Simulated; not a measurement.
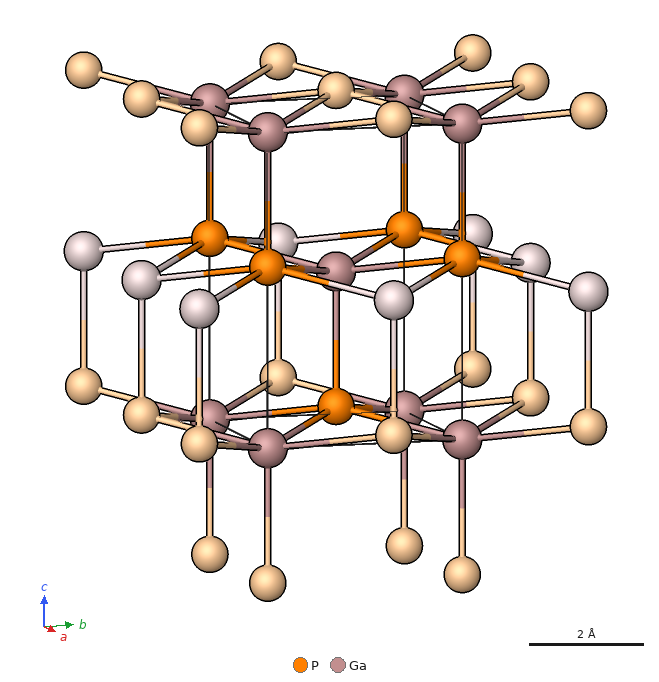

Ball-and-stick drawing of the structure, looking slightly off an axis. The edges of the conventional unit cell are marked. Neighbours across the faces are drawn wherever a bond reaches them, in fainter colours. Cell: a = 3.56 Å, b = 3.56 Å, c = 5.61 Å, α = 90.00°, β = 90.00°, γ = 90.00°.

Shown is a generated cell, made by putting these elements into a known structure type (the compound may or may not exist in this form), as it stood before any relaxation. It was the input of a calculation with the program.

> In words:

The formula is GaP. Its lattice is body-centred tetragonal, its space group I4mm (No. 107). One cell contains 2 Ga, 2 P, 4 atoms in all. Around each P lie five Ga in a distorted square pyramidal arrangement at about 2.4 to 2.6 Å. Around each Ga lie five P in a distorted square pyramidal arrangement at about 2.4 to 2.6 Å. The bonds build a three-dimensional framework.

Method used: unnamed code, DFT, PAW plane waves, PBE, spin-orbit. It ran with plane waves up to 420 eV, k-points about 0.25 Å⁻¹ apart, Fermi-Dirac smearing of 0.1 eV, no moments seeded, so the run stays non-magnetic, spinor wavefunctions.

> Is the electronic structure metallic or gapped?

No gap: in this calculation bands cross the Fermi level.

> What does a Bader analysis give?

Ga +0.78 e; P -0.78 e.

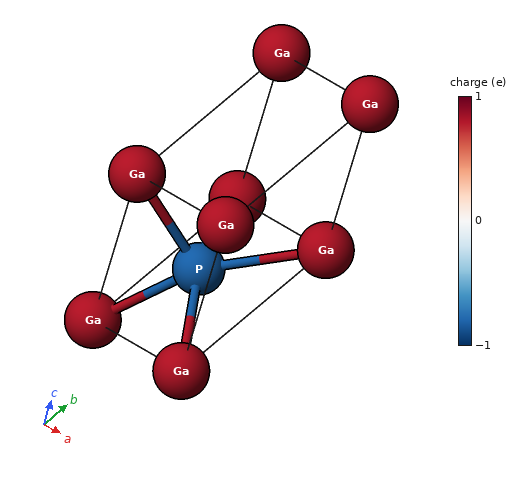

The atoms coloured by those charges. The run's cell of 2 atoms is drawn, so axes and origin can differ from the first picture.

> Is this an equilibrium geometry for the method given?

No. The largest force is 0.09 eV/Å. The pressure is 0.3 GPa. The stress isn't hydrostatic: its largest component is 3.8 GPa in size.

Cost: the run behind this (2 atoms in its input) took 19 s (wall time) on 2 threads (processor not recorded). The program was a development build.
